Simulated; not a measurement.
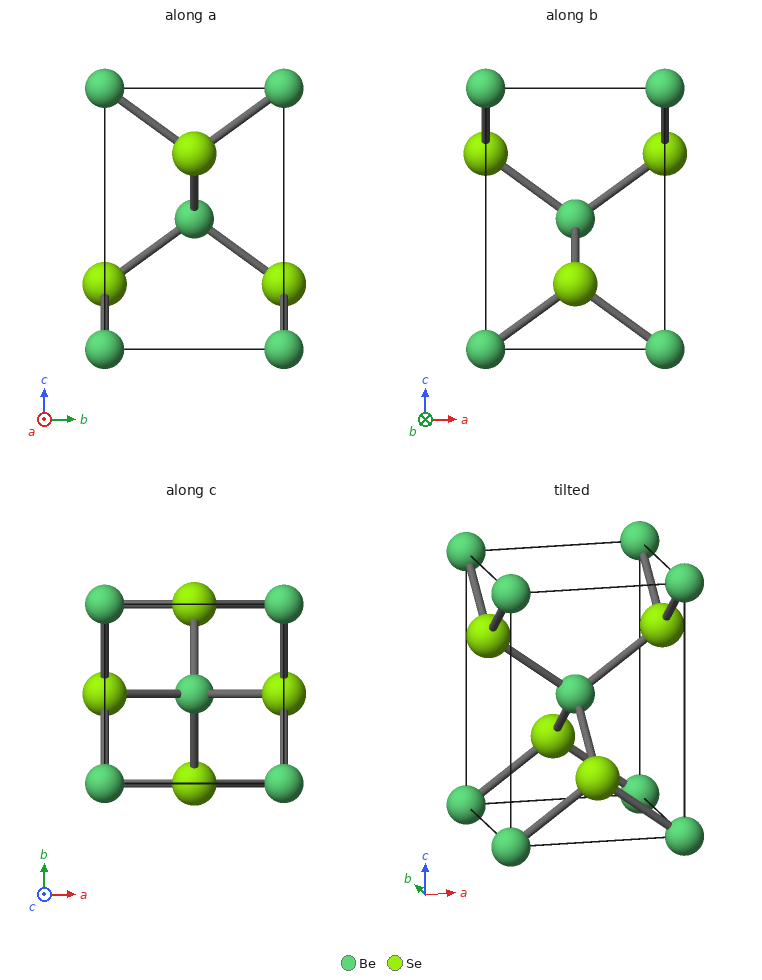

The crystal in a ball-and-stick representation, seen along the a axis, along the b axis, along the c axis and slightly off an axis. The wireframe shows the conventional unit cell.

Lattice parameters: a = 3.6501 Å, b = 3.6501 Å, c = 5.3169 Å, α = 90.000°, β = 90.000°, γ = 90.000°.

Question: From the views, write a CIF with its space group and independent sites.

Answer:
```cif
data_structure
_symmetry_space_group_name_H-M 'I -4 m 2'
_symmetry_Int_Tables_number 119
_cell_length_a 3.6501
_cell_length_b 3.6501
_cell_length_c 5.3169
_cell_angle_alpha 90.000
_cell_angle_beta 90.000
_cell_angle_gamma 90.000
_cell_volume 70.84
loop_
_atom_site_label
_atom_site_type_symbol
_atom_site_symmetry_multiplicity
_atom_site_Wyckoff_symbol
_atom_site_fract_x
_atom_site_fract_y
_atom_site_fract_z
_atom_site_occupancy
Be1 Be 2 a 0.0000 0.0000 0.0000 1
Se1 Se 2 d 0.5000 0.0000 0.2500 1
```

Provenance: a structure type filled with these elements by a generator (whether the compound takes this form wasn't checked). The cell was then strained or its atoms displaced on purpose. The program was used for an electronic-structure calculation on it.

The r2SCAN single point behind this (2 atoms in its input) took 2.7 s of wall time on 4 threads of Arm Neoverse V1, with a peak memory of 0.44 GiB. Command: `dft run input.yaml --threads 4 --pin off --max-ram 4608MiB --backend cpu --events-out ev --progress --plain --runs-dir out`. The host was shared, so the time is rough. The program was a development build.
